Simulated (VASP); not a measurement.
System: zincblende AlAs, space group F-43m (No. 216), 2 atoms in the primitive cell, relaxed with r2SCAN; cubic a = 5.678 Å. Run without spin-orbit coupling: PBE, VASP PAW recommended PBE set, 8×8×8 k mesh, 520 eV cutoff, Fermi-Dirac smearing of 0.02 eV (VASP 6.6.1). Run with it: PBE, VASP PAW recommended PBE set, 8×8×8 k mesh, 520 eV cutoff, Gaussian smearing of 0.01 eV (VASP 6.6.1). Neither carries moments.

Without spin-orbit coupling the direct gap is 1.99 eV at Γ.

What does spin-orbit coupling change near the gap?

The threefold valence top at Γ (six states with spin) splits into a fourfold level on top and a twofold one 0.29 eV below it, the split-off level. The vertical gap goes from 1.99 to 1.89 eV at Γ. A third of the splitting is 0.10 eV, which accounts for the change at Γ: the fourfold level rises by about that much. The smallest gap over all k points computed narrows from 1.45 eV (valence top at Γ, conduction bottom at X) to 1.35 eV.

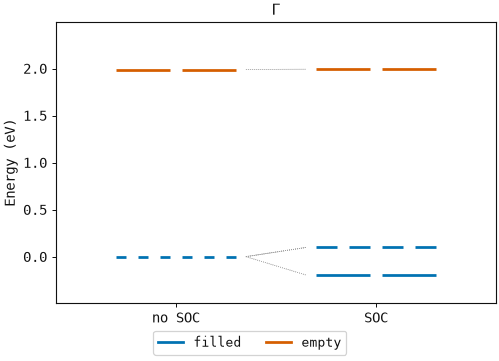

Levels at Γ, each bar one state with spin counted. Zero is the valence top without spin-orbit coupling, and the two sets are aligned on the mean of the six top valence states at Γ.

LDA, GGA and most meta-GGA functionals understate gaps.

One of the runs behind this, the PBE single point (2 atoms in its input), needed 22 s of wall time on one MPI rank of Intel Xeon Platinum 8488C. Command: `mpirun -np 1 vasp_std`. The host was shared with other jobs, which can slow a run.
